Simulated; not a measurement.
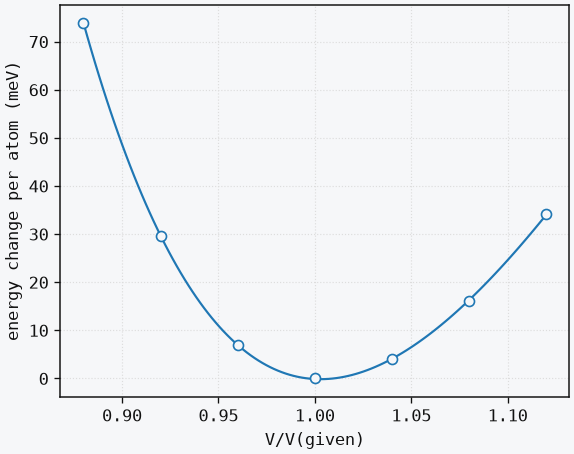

Plotted: energy change per atom against V/V(given).

Method: plane-wave DFT, scalar-relativistic PAW made under PBE with cores redone for the functional, no dispersion; the given relaxed cell is scaled uniformly, energy at zero smearing counts from the unscaled cell, pressure at the given Fermi-Dirac smearing is positive in compression. Level: LDA, no spin polarisation.

For which of these solids was it computed?
A. K, Pm-3m (No. 221), 69.1 Å³/atom
B. Hf, P6/mmm (No. 191), 20.6 Å³/atom
C. Hg, Im-3m (No. 229), 22.5 Å³/atom

Answer. C, Hg: energy change per atom from 0.00 meV to 73.93 meV, V0 22.52 Å³/atom, B0 48.9 GPa. The others give: Hf, energy change per atom from 0 meV to 136 meV, V0 20.61 Å³/atom, B0 122 GPa; K, energy change per atom from 0.00 meV to 12.75 meV, V0 68.9 Å³/atom, B0 3.5 GPa.

Run times: 21 timed runs behind this needed 0.83 to 9 s of wall time each (median 1.3 s), on 2 threads of Arm Neoverse V1 or Arm Neoverse V2 (where recorded). Some hosts were shared with other jobs. The program was a development build.
